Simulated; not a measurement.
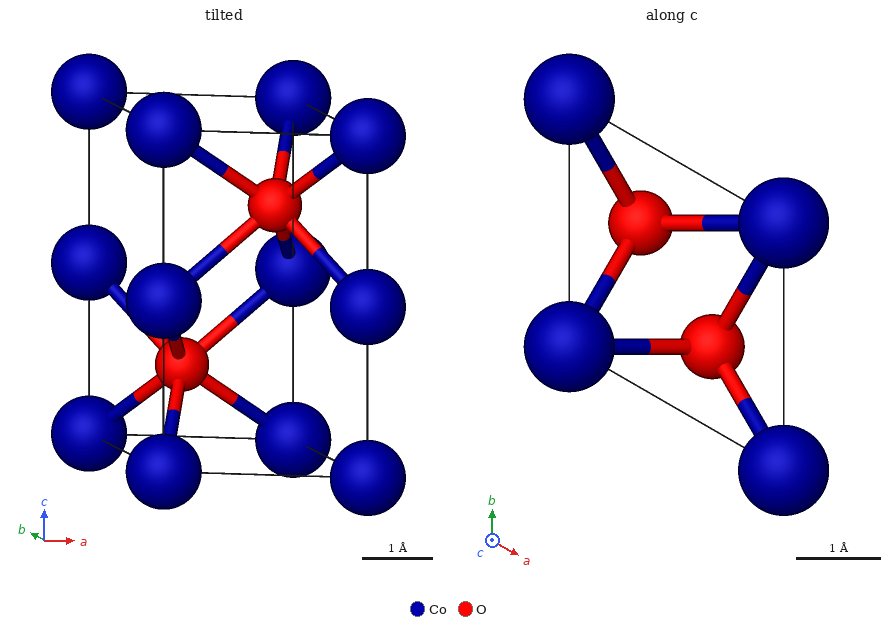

The image is a ball-and-stick drawing of a crystal, viewed slightly off an axis and along the c axis. The frame is the unit cell; atoms at its boundary are shown with their periodic copies. Cell: a = 2.97 Å, b = 2.97 Å, c = 5.02 Å, α = 90.00°, β = 90.00°, γ = 120.00°.

It derives from a structure type filled with these elements by a generator (whether the compound takes this form wasn't checked). Earlier steps of the study, as a rule a relaxation of our own, may have changed the cell and positions, so they can lie some per cent off the listed ones. The program was used for an electronic-structure calculation on it.

> State composition, symmetry and coordination.

The structure is one of CoO. Strictly the space group is P-3m1 (No. 164, within 0.01 Å). It is a distorted form of a primitive hexagonal structure, space group P6_3/mmc (No. 194) within 0.25 Å: nickel arsenide (NiAs) type. One cell contains 2 Co, 2 O, 4 atoms in all. Co is linked to six O in an octahedral arrangement at about 2.1 Å. About every O there are six Co in a distorted trigonal prismatic arrangement at about 2.1 Å. Some metal-metal contacts may not be counted. The bonds build a three-dimensional framework.

Results below were computed with DFT PBE+U, scalar-relativistic, plane waves, PAW; the settings were plane-wave cutoff 420 eV, a 12×12×6 mesh of k-points, Gaussian smearing of 0.05 eV, U_eff = 3.30 eV on Co d, collinear spins.

> Which atoms carry magnetic moments in this run, and how do they order?

The state reached is antiferromagnetic. Sizes: Co 2.5 μB; net moment 0.0 μB in the run's cell of 4 atoms.

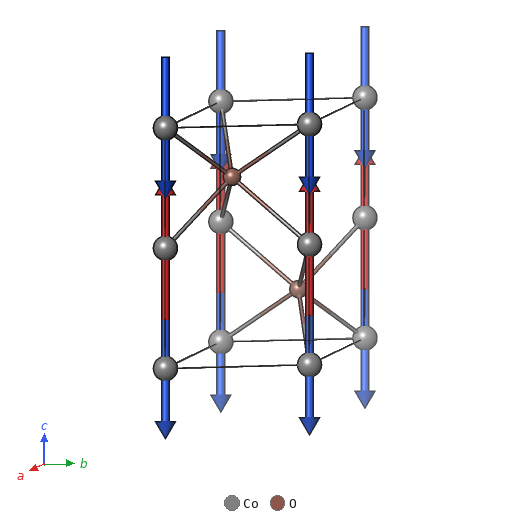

Site moments above 0.25 μB as arrows, small induced ones on non-metal atoms left out (red along the largest or up, blue against, purple across). The run's cell of 4 atoms is drawn.

> What is the electronic character?

A semiconductor at this level, with a gap of 1.65 eV on the k-mesh.

> Is this an equilibrium geometry for the method given?

No. The largest force is 0.35 eV/Å, on O. The pressure is 9.1 GPa, so the cell would expand. The stress isn't hydrostatic: its largest component is 16.3 GPa in size.

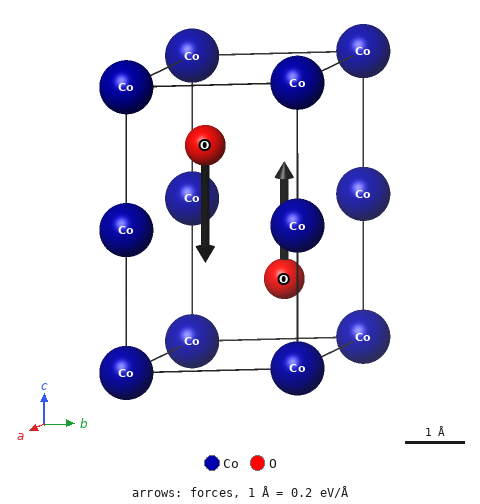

The forces as arrows. The run's cell of 4 atoms is drawn.

Timing: the run behind this (4 atoms in its input, 3 SCF iterations) took 7.4 s of wall time on 2 threads of Arm Neoverse V1, with a peak memory of 0.51 GiB. The command was `dft run input.yaml --threads 2 --pin off --max-ram 2662MiB --backend cpu --events-out ev --progress --plain --runs-dir out`. The host was shared, so the time is rough. The program was a development build.
